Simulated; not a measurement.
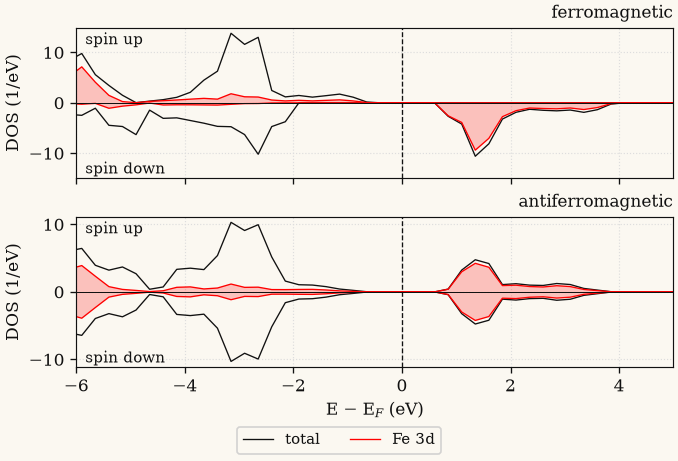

Spin-resolved densities of states of FeF₃, space group Pm-3m (No. 221), 8 atoms in the cell, a structure borrowed from another compound, in two magnetic states on the same cell (spin down negative; each from its own Fermi level). Level of theory: DFT with r2SCAN, PAW plane waves, spin-polarised, 6×6×3 k mesh, Fermi-Dirac smearing of 0.1 eV.

**How does the magnetic order change the electronic structure?**

Ferromagnetic: net moment 10.0 μB, local moments 10.0 μB in all, gap 1.41 eV; antiferromagnetic: net moment 0.0 μB, local moments 9.7 μB in all, gap 1.40 eV.

**Which of these states is lowest in energy?**

The antiferromagnetic one; the ferromagnetic state lies 17 meV an atom higher. Other orders weren't compared here.

The structure was built from a prototype or by substitution, so it need not be a known phase.

Time and hardware: of two timed runs behind this (inputs of 8 atoms), the shorter took 84 s of wall time and the longer 1.9 min, on one thread (processor not recorded). The program was a development build.
